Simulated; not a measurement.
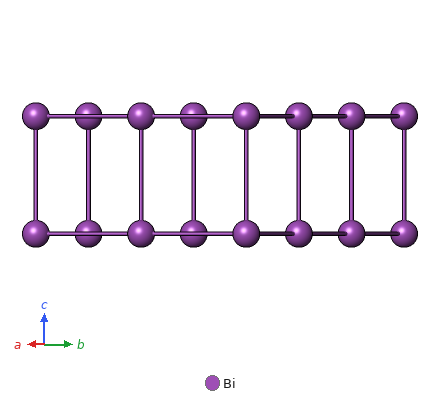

Bi (Pm-3m, No. 221): the geometry relaxed with the program, DFT, BLYP, plane waves (420 eV) with PAW, scalar-relativistic; the starting structure was generated, so it need not be a known form of this composition.

Space group Pm-3m (No. 221). a = 3.358 Å, b = 3.358 Å, c = 3.358 Å, α = 90.00°, β = 90.00°, γ = 90.00°
```json
{"atom": "Bi", "site": "1a", "symmetry": "m-3m", "x": "0.0000", "y": "0.0000", "z": "0.0000"}
```

What will a Z-contrast image along [210] show? Simulated incoherent Z contrast: every atom adds Z^1.7 spread by a probe of 1.04 Å full width; channelling and multiple scattering are left out. The probe carries 15 % of its weight in a tail 2.5 times as wide. The speckle of an amorphous layer was added.

The columns repeat on a rectangular net of 1.50 × 3.36 Å (plane group p2mm). All columns are alike (Bi). The shortest distance between visible columns is 1.50 Å in projection. Along the beam the structure repeats every 7.51 Å (by the cell; the image doesn't show it).

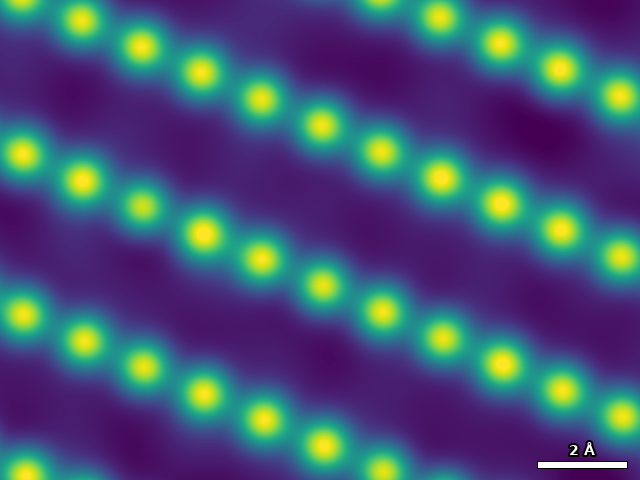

The simulated image.

The BLYP relaxation behind this took 3.3 s of wall time on 2 threads of Arm Neoverse V1. The host was shared, so the time is rough. The program was a development build.
